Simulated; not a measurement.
# ZnGeO₃: what the fields show

Input file:

```
crystal:
  lattice:
    - [2.5079215799, 1.4479491993, 4.350653923]
    - [-2.5079215799, 1.4479491993, 4.350653923]
    - [0.0, -2.8958983985, 4.350653923]
  atoms:
    - { symbol: Zn, position: [0.7717054714, 0.7717054714, 0.7717054714] }
    - { symbol: Zn, position: [0.2717054714, 0.2717054714, 0.2717054714] }
    - { symbol: Ge, position: [0.4953770088, 0.4953770088, 0.4953770088] }
    - { symbol: Ge, position: [0.9953770088, 0.9953770088, -0.0046229912] }
    - { symbol: O, position: [0.622463466, 0.2233299099, 0.859124144] }
    - { symbol: O, position: [0.859124144, 0.622463466, 0.2233299099] }
    - { symbol: O, position: [0.122463466, 0.359124144, 0.7233299099] }
    - { symbol: O, position: [0.2233299099, 0.859124144, 0.622463466] }
    - { symbol: O, position: [0.7233299099, 0.122463466, 0.359124144] }
    - { symbol: O, position: [0.359124144, 0.7233299099, 0.122463466] }
kpoints:
  mp_grid: { grid: [4, 4, 4] }
  band_path:
    path:
      - [0.0, 0.0, 0.0]
      - [-0.5, -0.5, -0.5]
      - [-0.5, -0.2405091535, -0.7594908465]
      - [-0.2405091535, 0.2405091535, -0.5]
      - [0.0, 0.0, -0.5]
      - [0.0, 0.3702545768, -0.3702545768]
      - [-0.3702545768, 0.0, -0.6297454232]
      - [-0.5, 0.0, -0.5]
    npoints: 1
hamiltonian:
  xc: pbe0
scf:
  occupations: { method: fixed }
  n_extra_bands: 6
output:
  forces: true
  stress: true
  eigenvalues: true
  write_density: true
  write_potential: true
  elf: true
  volumetric_format: npy
```

Below, planes, directions and counts refer to the conventional cell (a = 5.02 Å, b = 5.02 Å, c = 13.05 Å, α = 90.00°, β = 90.00°, γ = 120.00°).

Space group R3c; started from the LiNbO3 prototype, which need not be the ambient phase.

All numbers below come from DFT, PBE0, plane waves, PAW.

Core electrons are frozen (PAW), and the valence fields are smoothed inside the atomic spheres.

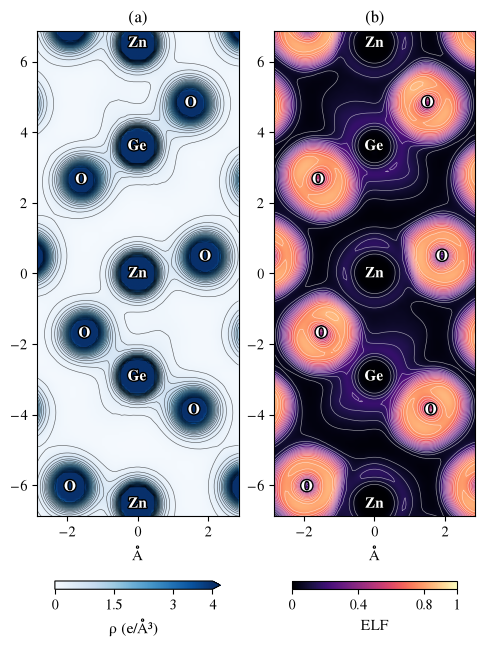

Figure 1. (a) valence charge density (pseudo); (b) electron localisation function on the (010) plane of the conventional cell.

> What do the fields say about this system?

Atoms in the plane: Zn, Ge and O.
Ge–O (1.87 Å): the density is about 0.83 e/Å³ at the midpoint; the ELF peaks at about 0.80 in the valence shell of O, 0.6 Å from its nucleus, and is about 0.50 at the midpoint.
Zn–O (1.97 Å): ρ is about 0.59 e/Å³ halfway; the ELF peaks at about 0.85 in the valence shell of O, 0.6 Å from its nucleus, and is about 0.25 at the midpoint: no localised pair shows between them.
Ge–O (1.95 Å): ρ is about 0.69 e/Å³ halfway; the ELF peaks at about 0.80 in the valence shell of O, 0.6 Å from its nucleus, and is about 0.45 at the midpoint.
Zn–O (2.28 Å): ρ is about 0.29 e/Å³ halfway; the ELF peaks at about 0.85 in the valence shell of O, 0.6 Å from its nucleus, and drops to about 0.10 between the two atoms; no shared electron pair shows on this line.
Between the atoms the lowest density in this plane is 0.04 e/Å³.

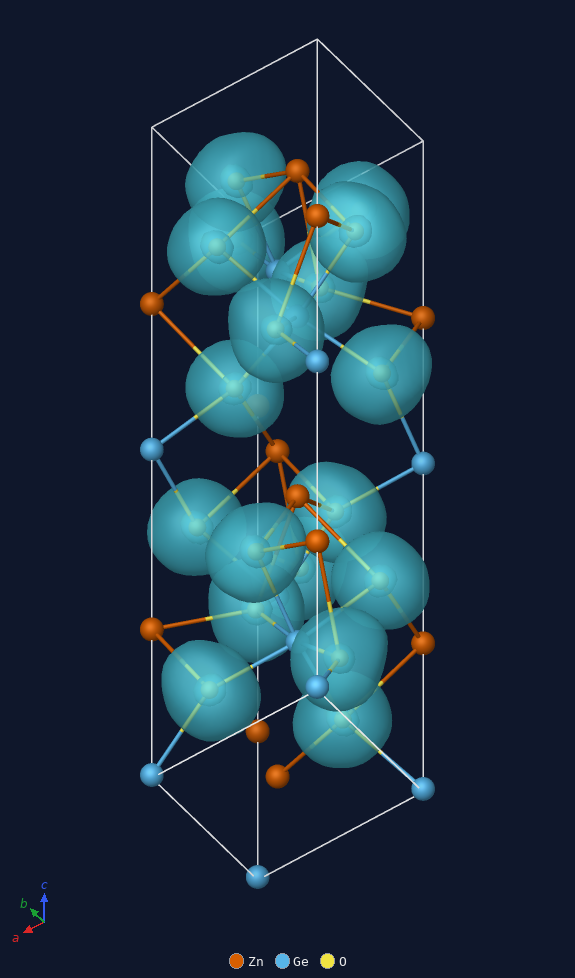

Figure 2. Isosurface of the ELF at 0.6 (cyan), seen at an oblique angle. Only the valence region is drawn (cores and ρ < 0.01 e/Å³ removed). Sticks mark near contacts.

> Describe the localisation domains.

At this value the surface marks out 18 regions wrapped around O (the valence shell of each), counted in one cell of 30 atoms. Regions shared between cells count once.

> Does the calculation make it a metal, or give it a gap?

It is gapped, with a Kohn–Sham gap of 4.4 eV at the computed k-points (the band edges may lie off the mesh, which would make the gap smaller).

Cost: the PBE0 single point behind this (10 atoms in its input) took 54 s of wall time on one NVIDIA H100 GPU, with 2 threads of AMD EPYC 7R13 (Zen 3). The host was shared, so the time is rough. The program was a development build.
